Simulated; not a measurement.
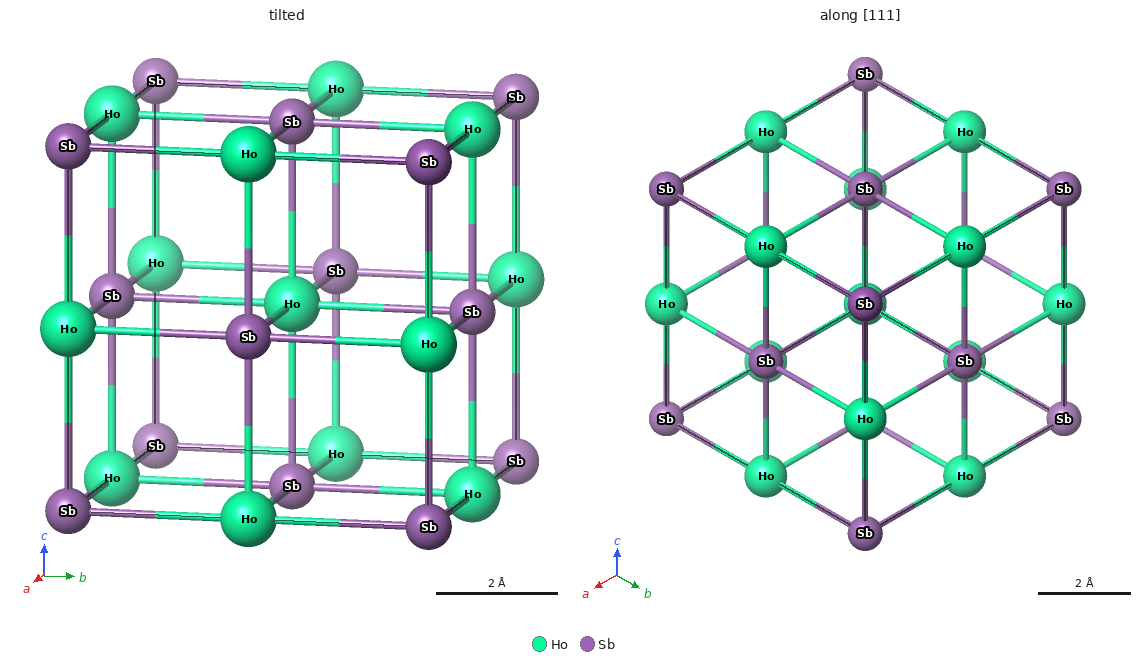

Ball-and-stick representation of a periodic structure, projected slightly off an axis and along [111]. The conventional unit cell is outlined; an atom on or near a face, edge or corner is repeated at each equivalent position. Cell: a = 6.130 Å, b = 6.130 Å, c = 6.130 Å, α = 90.00°, β = 90.00°, γ = 90.00°.

State composition, symmetry and coordination.

The material is HoSb. The space group is Fm-3m (No. 225); the lattice is face-centred cubic. Among the common structure types it is rock salt (NaCl type). It has 8 atoms to the cell (4 Ho, 4 Sb). The neighbours of Ho are six Sb in an octahedral arrangement at about 3.1 Å. Around each Sb lie six Ho in an octahedral arrangement at about 3.1 Å. The bonds build a three-dimensional framework.

The cell started as a structure type known for this compound. Earlier steps of the study, as a rule a relaxation of our own, may have changed the cell and positions, so they can lie some per cent off the listed ones. It went into a calculation with the program.

The PBEsol+U single point with spin-orbit coupling behind this (2 atoms in its input) needed 1.7 min (wall time) on 4 threads of Arm Neoverse V2, with a peak memory of 1 GiB. The host was shared, so the time is rough. The program was a development build.
